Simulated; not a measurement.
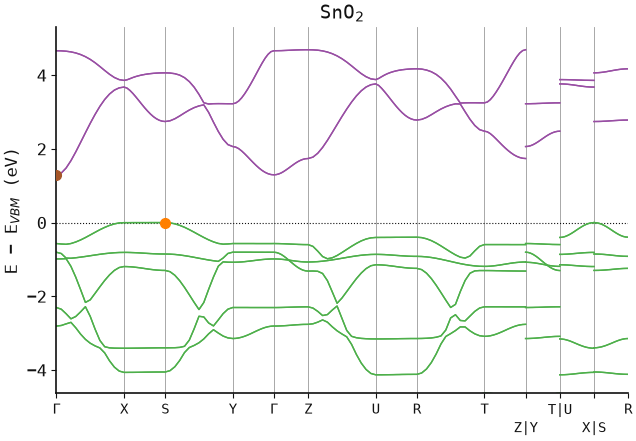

Band structure of SnO2, space group Pmmm, 3 atoms in the cell (a = 3.02 Å, b = 4.96 Å, c = 5.98 Å, α = 90.00°, β = 90.00°, γ = 90.00°). Method: PBE, built-in PAW, spin-orbit coupling, no magnetisation, 7×5×4 k mesh, 420 eV cutoff, Fermi-Dirac smearing of 0.05 eV. Energies are counted from the top of the valence band.

A semiconductor. The gap along this path is 1.30 eV and indirect, from the valence-band top at S to the conduction-band bottom at Γ; the smallest direct gap is 1.86 eV, at Γ. The top valence band spans 1.0 eV and the lowest conduction band 2.5 eV. The direct gaps are 4.17 eV at U, 3.68 eV at X and 3.08 eV at T.

LDA, GGA and most meta-GGA functionals understate gaps. The usual form of SnO2 is rutile. In reduced coordinates of the cell that was run, X is (0.5, 0, 0), S is (0.5, 0.5, 0), Y is (0, 0.5, 0), Z is (0, 0, 0.5), U is (0.5, 0, 0.5), R is (0.5, 0.5, 0.5) and T is (0, 0.5, 0.5).

Run time: the PBE band structure with spin-orbit coupling behind this (3 atoms in its input) needed 63 s (wall time) on 2 threads of Arm Neoverse V2, with a peak memory of 0.71 GiB. The host was shared, so the time is rough. The program was a development build.
